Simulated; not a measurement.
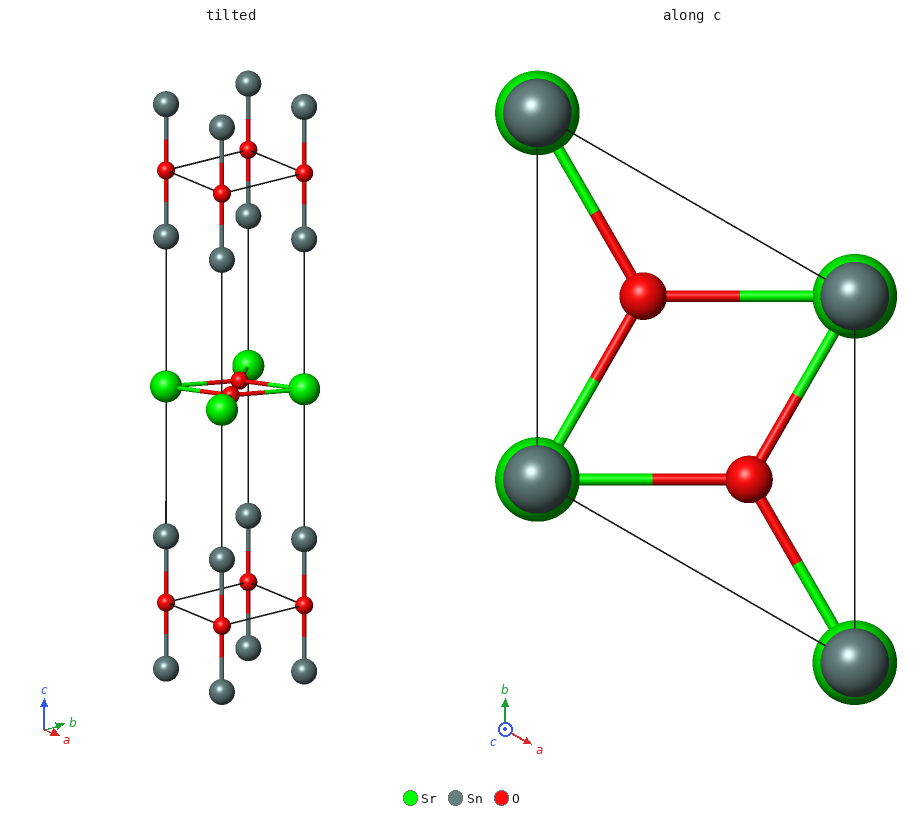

The figure gives a ball-and-stick picture of the atoms, viewed slightly off an axis and along the c axis. The conventional unit cell is drawn as a box. Finite groups of bonded atoms are drawn whole. Cell: a = 4.09 Å, b = 4.09 Å, c = 12.94 Å, α = 90.00°, β = 90.00°, γ = 120.00°.

Source of the structure: a random cell made by a generator, so it need not be a real form of the compound. Earlier steps of the study may have refined or changed the cell and positions. It was the input of a calculation with the program.

Question: Characterise what is shown.

Answer: Chemical formula SrSn$_{2}$O$_{3}$. It belongs to space group P6/mmm (No. 191) and has a primitive hexagonal lattice. Atoms per cell: 6 (1 Sr, 2 Sn, 3 O). The neighbours of Sr are six O at about 2.4 Å. About every Sn there is one O at about 2.0 Å. O takes two kinds of site: 2d with three Sr in a trigonal planar arrangement at about 2.4 Å; 1a with two Sn in a linear arrangement at about 2.0 Å.

Level of theory: DFT PBE, scalar-relativistic, plane waves, PAW. Settings were E_cut = 420 eV, Brillouin-zone sampling on a 12×12×4 mesh, Gaussian smearing of 0.1 eV, no spin polarisation.

Question: Predict the gap.

Answer: No gap: in this calculation bands cross the Fermi level.

Question: Give the Bader charge of each element.

Answer: Sr +1.59 e; Sn +0.62 e; O -1.19 to -0.83 e.

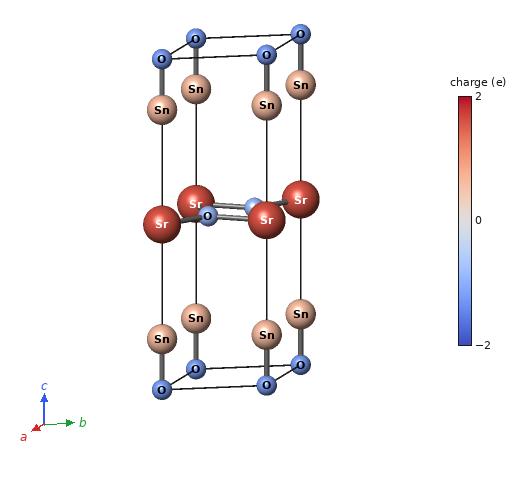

The atoms coloured by those charges. The run's cell of 6 atoms is drawn.

Question: Is the structure in equilibrium?

Answer: Yes. All forces vanish to within 0.01 eV/Å. The pressure is 0.0 GPa, close to zero.

The PBE single point behind this (6 atoms in its input) took 2.9 min on one thread of AMD EPYC (Zen 3), with a peak memory of 0.88 GiB. Command: `dft run input.yaml --threads 1 --pin off --max-ram 2560MiB --backend cpu --events-out ev --progress --plain --runs-dir out`. The host was shared, and the program was a development build.
